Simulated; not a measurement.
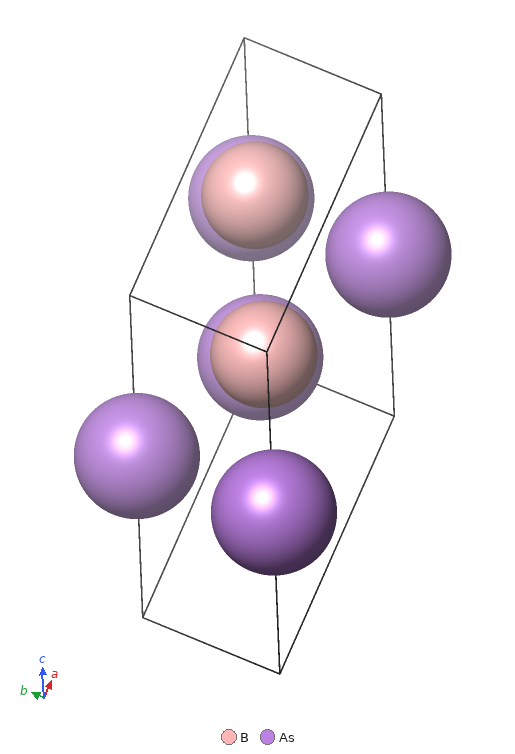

An orthographic spheres-only view of the structure, slightly off an axis. Atoms at the boundary of the simulation cell (the box) are drawn once for each face, edge or corner they touch.

Input
```yaml
crystal:
  lattice:
    - [0.0, 3.2225603282, 5.0413479837]
    - [1.628458198, 0.0, 5.0413479837]
    - [1.628458198, 3.2225603282, 0.0]
  atoms:
    - { symbol: B, position: [0.5648128005, 0.5648128005, 0.9351871995] }
    - { symbol: B, position: [0.3148128005, 0.3148128005, 0.6851871995] }
    - { symbol: As, position: [0.6851871995, 0.6851871995, 0.3148128005] }
    - { symbol: As, position: [0.9351871995, 0.9351871995, 0.5648128005] }
basis:
  ecutwfc: 420
kpoints:
  mp_grid: { grid: [12, 12, 12] }
  band_path:
    path:
      - [[0.0, 0.0, 0.0], [-0.5, 0.0, -0.5], [-1.0, -0.5, -0.5], [-0.5, -0.5, 0.0], [0.0, 0.0, 0.0], [0.0, 0.33992529, 0.33992529]]
      - [[-1.0, -0.33992529, -0.33992529], [-1.0, -0.5, -0.5]]
      - [[-0.5, 0.0, -0.5], [-0.5, 0.2122458, -0.2877542]]
      - [[-0.5, -0.2122458, 0.2877542], [-0.5, -0.5, 0.0]]
    npoints: 14
hamiltonian:
  xc: pbe
scf:
  occupations: { method: gaussian, width: 0.01 }
  n_extra_bands: 10
output:
  forces: true
  stress: true
  eigenvalues: true
  populations: true
  dos: { projected: true, de: 0.02, nscf_kmesh: { grid: [15, 15, 15] } }
  bader: true
  write_density: true
  write_potential: true
  elf: true
  volumetric_format: npy
```
Run as:
```sh
dft run input.yaml --threads 1 --pin off --max-ram 2560MiB --backend cpu --events-out ev --progress --plain --runs-dir out
```

The calculation used DFT PBE, scalar-relativistic, plane waves, PAW, with a 420 eV plane-wave basis, Brillouin-zone sampling on a 12×12×12 mesh, Gaussian smearing of 0.01 eV, no spin polarisation.

How are the electrons shared out in a Bader analysis?

B +0.07 e; As -0.07 e. Little charge moves, as in a metallic or covalent solid.

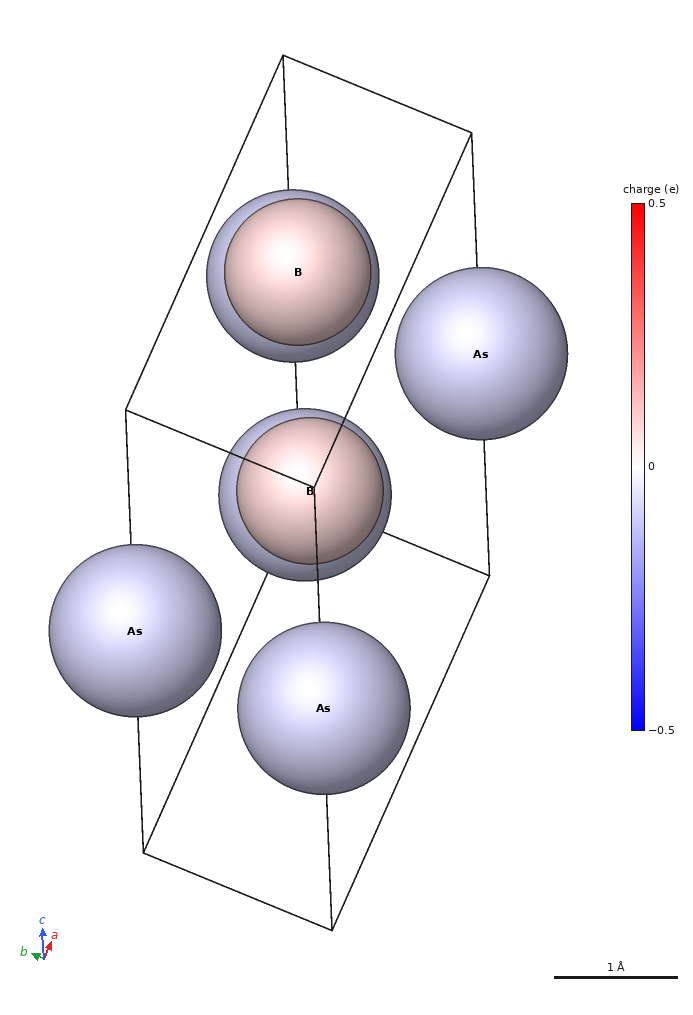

The atoms coloured by those charges.

Its origin is a structure type filled with these elements by a generator (whether the compound takes this form wasn't checked). Earlier steps of the study may have refined or changed the cell and positions. A calculation with the program used it as input.

The PBE single point behind this (4 atoms in its input) took 2.3 min (wall time) on one thread of Intel Xeon Platinum 8488C (Sapphire Rapids), with a peak memory of 0.78 GiB. The host was shared, so the time is rough. The program was a development build.
